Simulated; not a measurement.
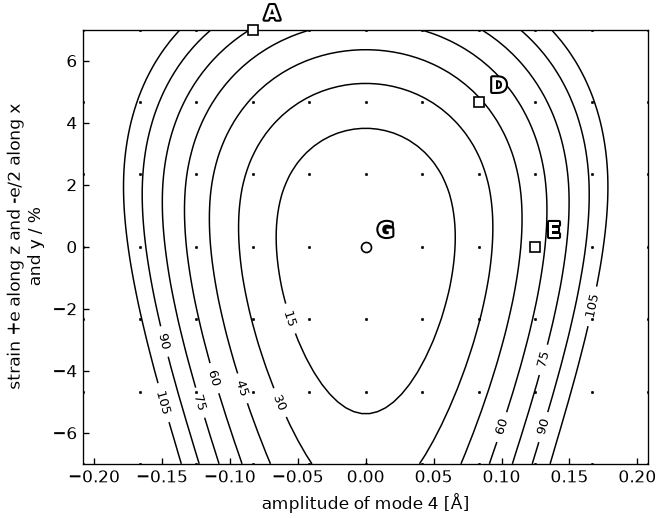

YbPb (P4/mmm, No. 123; 2 atoms in the cell). 
- The energy is mapped over a normal mode and a strain (zone-centre modes of the 2-atom cell of this scan) (x along [1 0 0], y along [0 1 0], z along [0 0 1] of the conventional cell).
- The first coordinate is: amplitude of mode 4 (77 cm⁻¹), largest displacement in the unstrained cell; the second: strain +e along z and -e/2 along x and y.
- Nothing is relaxed (the pattern is fixed in fractional coordinates).
- The grid has 11 × 7 points; 42 points were computed and 35 follow by symmetry.
- Points are written as (first, second).
- Energies: meV per cell, counted from the lowest grid point.
- Level of theory: DFT PBEsol, scalar-relativistic, plane waves, PAW. Settings: cutoff 420 eV, k-mesh 12×12×10 in the order of the run's cell vectors, gaussian smearing 0.15 eV, no spin polarisation.

Drawn: contour lines labelled in meV (none above 105), dots at the grid points, lettered points. Between grid points the surface is interpolated.

**Is A the lowest point of the computed grid?**

No. A lies 74 meV above the lowest grid point, which is at (0.000 Å, 0.00 %).

**Rank the lettered points by energy, lowest first.**

G (0 meV), D (43 meV), E (54 meV), A (74 meV).

Run time: the run behind this (2 atoms in its input) took 12 min on 2 threads of Arm Neoverse V2. Command: `dft run input.yaml --threads 2 --pin off --max-ram 5120MiB --backend cpu --events-out ev --progress --plain --runs-dir out`. The host was shared, and the program was a development build.
